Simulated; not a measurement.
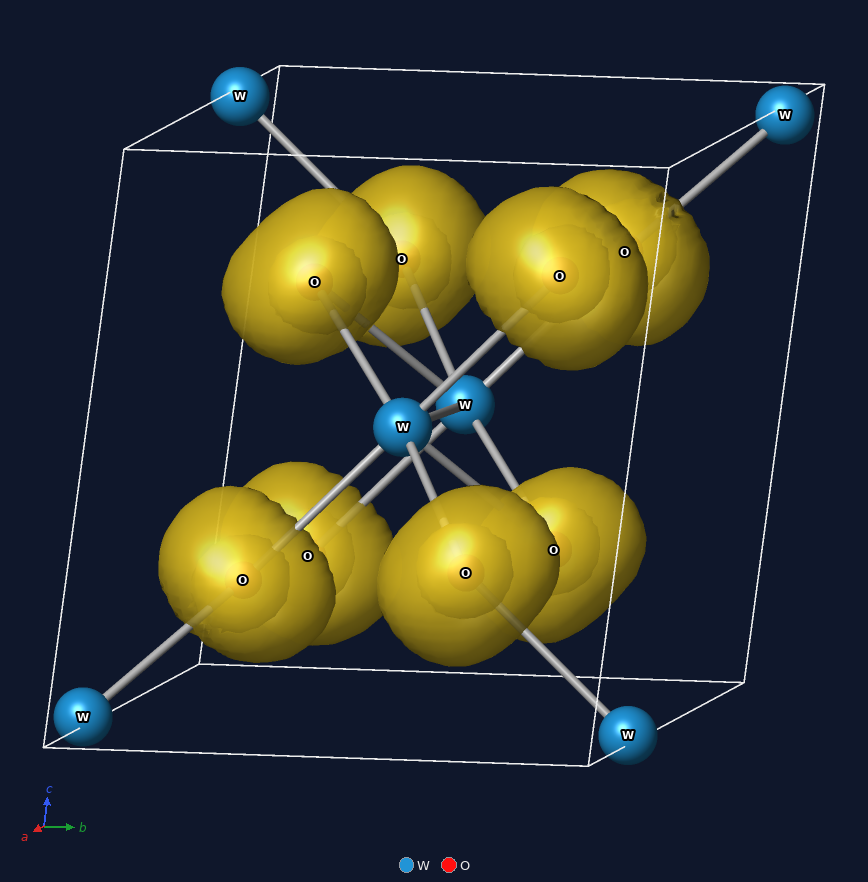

WO$_{2}$. Isosurface of the ELF at 0.75 (yellow), seen slightly off an axis. Core shells and regions of very low density are left out. Sticks mark near contacts.

Space group P2₁/c; a generated structure, not necessarily the stable one; computed pressure about −8 GPa in this cell.

Method: DFT PBEsol, scalar-relativistic, plane waves, PAW.

In a PAW calculation such maps are meaningful between the atoms, not at the nuclei.

### Where are the electrons localised?

The surface consists of eight regions wrapped around O (the valence shell of each), counted in one cell of 12 atoms. Any copies at cell faces, edges or corners count once.

Values along the shortest contacts:
W–O (1.98 Å): the ELF peaks at about 0.85 in the valence shell of O, 0.6 Å from its nucleus, and drops to about 0.20 between the two atoms. W–W (2.50 Å): the ELF reaches about 0.55 near the midpoint.

### Does the calculation give a band gap?

It has no gap at the Fermi level in this calculation; for some compounds with open d or f shells that is a failure of the functional, or of the magnetic order tried, and not a property.

The PBEsol single point behind this (12 atoms in its input) took 89 s of wall time on one thread of Intel Xeon 6975P-C (Granite Rapids), with a peak memory of 1.3 GiB. Launch command: `dft run input.yaml --threads 1 --pin off --max-ram 2560MiB --backend cpu --events-out ev --progress --plain --runs-dir out`. The host was shared with other jobs. The program was a development build.
